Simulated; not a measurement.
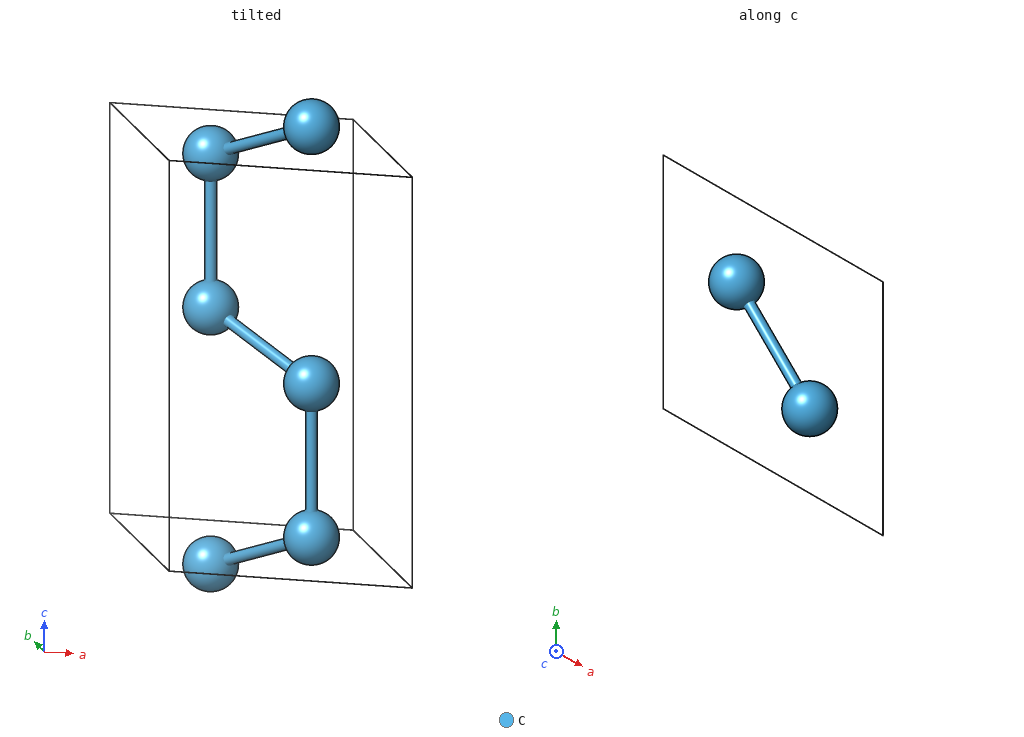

Drawn in the ball-and-stick manner and seen slightly off an axis and along the c axis. Atoms at the boundary of the conventional unit cell (the box) are drawn once for each face, edge or corner they touch.

C, hexagonal diamond (lonsdaleite type), space group P6_3/mmc (No. 194), a = 2.503 Å, b = 2.503 Å, c = 4.169 Å, α = 90.00°, β = 90.00°, γ = 120.00°. Its origin is a structure type filled with this element by a generator (whether the element takes this form wasn't checked). Earlier steps of the study may have refined or changed the cell and positions. The program was used for an electronic-structure calculation on it.

This one geometry was computed with an electronic-structure code (DFT, plane waves, PAW) at six levels of theory: r2SCAN, dielectric-dependent PBE0 (fraction 1/eps_inf of PBE), HSE06, PBE0, LDA and PBE. It was relaxed beforehand with r2SCAN.

### Which level gives the highest pressure at this volume, and what does that say about its equilibrium volume?

Highest: PBE (4.2 GPa), which points to the largest equilibrium volume. Lowest, with the smallest volume: LDA (-10.7 GPa). Levels within 0.5 GPa of each other can't be told apart.

### How does the band gap change with the level of theory?

LDA: a gap of 3.12 eV, indirect; PBE: a gap of 3.32 eV, indirect; r2SCAN: a gap of 3.60 eV, indirect; HSE06: a gap of 4.38 eV, indirect; dielectric-dependent PBE0 (fraction 1/eps_inf of PBE): a gap of 4.58 eV, indirect; PBE0: a gap of 5.13 eV, indirect.

### Collect the results in a table.

| level | cutoff (eV) | k-mesh of the run's cell | gap (eV) | pressure (GPa) |
| --- | --- | --- | --- | --- |
| r2SCAN | 500 | 12×12×6 | 3.60 | 0.0 |
| dielectric-dependent PBE0 (fraction 1/eps_inf of PBE) | 420 | 9×9×4 | 4.58 | -2.9 |
| HSE06 | 420 | 9×9×4 | 4.38 | -5.7 |
| PBE0 | 420 | 9×9×4 | 5.13 | -5.8 |
| LDA | 420 | 12×12×6 | 3.12 | -10.7 |
| PBE | 420 | 12×12×6 | 3.32 | 4.2 |

Gaps are taken on the k-mesh, the band path or extra points of each run.

Run times: 6 timed runs behind this (inputs of 4 atoms) took 0.88 to 44 s of wall time each (median 13 s), on 4 threads of Arm Neoverse N1. Among them: LDA single point, 0.88 s; PBE band structure, 1.1 s; r2SCAN single point, 1.9 s; HSE06 single point, 25 s; PBE0 single point, 25 s. Launch command: `dft run input.yaml --threads 4 --pin off --max-ram 7372MiB --backend cpu --events-out ev --progress --plain --runs-dir out`. Each time covers all that its run computed. The hosts were shared, and the program was a development build.
